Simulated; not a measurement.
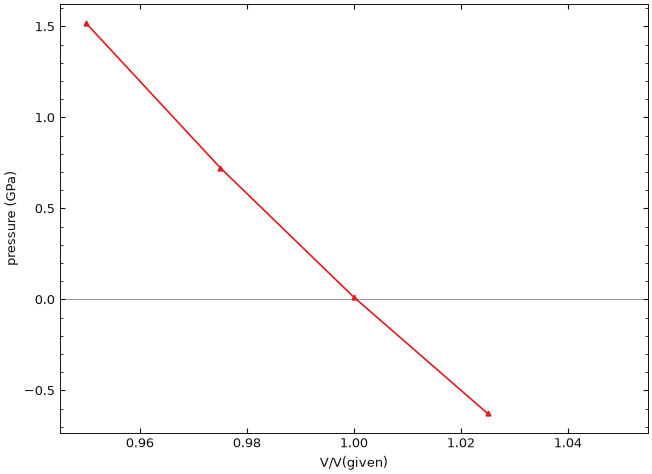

Plotted: pressure against V/V(given) for Y, space group Pm-3m (No. 221).

Cell as given: a = 3.266 Å, b = 3.266 Å, c = 3.266 Å, α = 90.00°, β = 90.00°, γ = 90.00°; 1 atom.

How it was computed, with an electronic-structure code: periodic Kohn-Sham DFT of a crystal at fixed atoms, scaled to the stated factor times the given cell; pressure positive in compression. Level: PBE.

- method: frozen-core PAW
- relativity: scalar
- k mesh: 11×11×11
- occupations: Fermi–Dirac
- smearing width: 0.08 eV
- wave cutoff: 420 eV
- PAW set: soft_2

V(given) is 34.83 Å³/atom.

The point at V/V(given) 1.050 is left out of the plot. What does the calculation give there?

| V/V(given) | pressure (GPa) |
| --- | --- |
| 1.050 | −1.199 |

Time and hardware: 5 timed runs behind this took 1.7 to 4.2 s of wall time each (median 2.1 s), on one thread (processor not recorded). The program was a development build.
